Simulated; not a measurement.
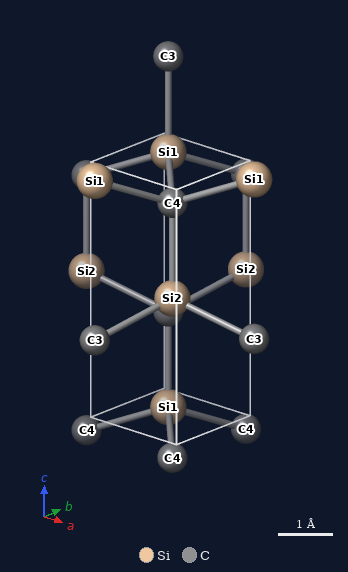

This is the input geometry for a relaxation of crystalline SiC (built on the wurtzite type). The picture is a ball-and-stick view of the cell of the calculation, seen from a free direction.

Method: DFT, PBE, plane waves, PAW.

The input:
```yaml
crystal:
  lattice:
    - [2.9581671127, 0.0, 0.0]
    - [-1.4790835564, 2.5618478682, 0.0]
    - [0.0, 0.0, 4.830686895]
  atoms:
    - { symbol: Si, position: [0.3333333333, 0.6666666667, 0.0] }
    - { symbol: Si, position: [0.6666666667, 0.3333333333, 0.5] }
    - { symbol: C, position: [0.3333333333, 0.6666666667, 0.375] }
    - { symbol: C, position: [0.6666666667, 0.3333333333, 0.875] }
kpoints:
  mp_grid: { grid: [12, 12, 6] }
hamiltonian:
  xc: pbe
scf:
  occupations: { method: fermi_dirac, width: 0.02 }
relax:
  f_tol: 0.005
  cell: {}
output:
  write_density: true
  write_potential: true
  elf: true
  volumetric_format: npy
```

Command:
```bash
dft run input.yaml --threads 4 --pin off --max-ram 7372MiB --backend cpu --events-out ev --progress --plain --runs-dir out
```

Question: Predict the outcome.

Answer: The atoms keep their places relative to the cell (all moves are under 0.005 Å). The drawn cell changes as follows: a = b 2.958 → 3.092 Å (+4.5 %), c 4.831 → 5.074 Å (+5.0 %); the volume changes by +14.7 %. Among the contacts that change: Si1–C3 1.812 → 1.907 Å, Si1–C4 1.812 → 1.893 Å. The space group stays P6_3mc (No. 186). The energy falls by 0.580 eV per cell of the calculation in 6 accepted moves (8 points after the start). Largest force component: 0.17 eV/Å at the start, 0.00057 eV/Å at the end. Pressure: 38.35 GPa at the start and 0.02 GPa at the end. The SCF was repeated twice at an unchanged geometry on a basis and grid sized afresh for the cell, which shifted the energy by 18.9 meV per cell of the calculation at most.

History of the run:

```
step  E − E(0), meV/atom  largest force component, eV/Å  pressure, GPa  volume, Å³/atom                      note
   0                0.00                         0.1670          38.35            9.152                          
   1             -105.10                         0.1003          17.48            9.771                          
   2             -139.55                         0.0418           2.49           10.357                          
   3             -139.80                         0.1784          -0.04           10.475                          
   4             -140.27                         0.0260           0.20           10.463                          
   5             -140.29                         0.0018          -0.01           10.473                          
   6             -145.00                         0.0013           0.62           10.473  same geometry, new basis
   7             -145.01                         0.0005           0.01           10.502                          
   8             -145.06                         0.0006           0.02           10.502  same geometry, new basis
```

The structure at the end:

```
CELL_PARAMETERS angstrom
3.09183 0.00000 0.00000
-1.54591 2.67760 0.00000
0.00000 0.00000 5.07427
ATOMIC_POSITIONS crystal
Si 0.33333 0.66667 0.99959
Si 0.66667 0.33333 0.49959
C 0.33333 0.66667 0.37541
C 0.66667 0.33333 0.87541
```

After the run, drawn alike:

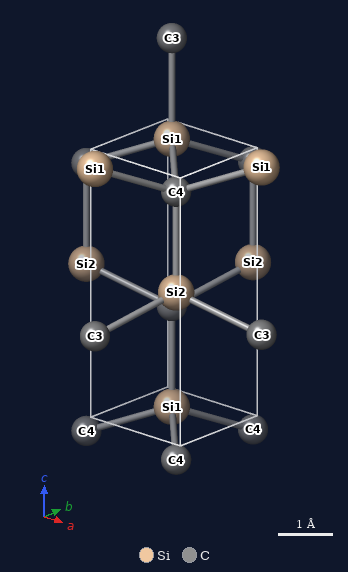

Time and hardware: the PBE relaxation behind this (4 atoms in its input) took 7.8 s (wall time) on 4 threads of Arm Neoverse V2, with a peak memory of 0.38 GiB. The host was shared with other jobs. The program was a development build.
